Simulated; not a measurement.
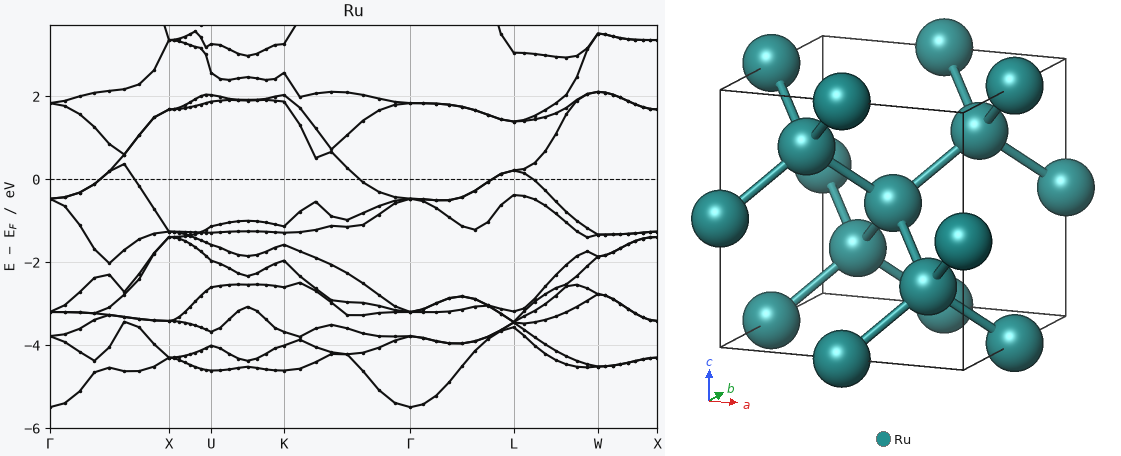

Band structure of Ru, space group Fd-3m (No. 227), 2 atoms in the cell, beside the structure. Method: DFT, PBE, all-electron PAW with datasets made for the crystal, scalar-relativistic, no spin polarisation, 10×10×10 k mesh, 360 eV cutoff, Fermi-Dirac smearing of 0.03 eV. Energies are counted from the Fermi level. The path runs straight from each named point to the next.

A metal: 2 bands cross the Fermi level along this path. The last band that the electron count would fill rises to 0.37 eV above the Fermi level between Γ and X, leaving holes there, and the next band dips to 0.50 eV below it between Γ and L, holding electrons: an overlap of 0.87 eV. Bands cross the Fermi level on Γ–X, K–Γ, Γ–L and L–W, and not on X–U, U–K and W–X. At W the nearest levels lie 1.33 eV below and 2.11 eV above the Fermi level.

Cost: the run behind this (2 atoms in its input) took 9.2 s of wall time on one thread of Intel Xeon 6975P-C (Granite Rapids), with a peak memory of 0.52 GiB. The host was shared, and the program was a development build.
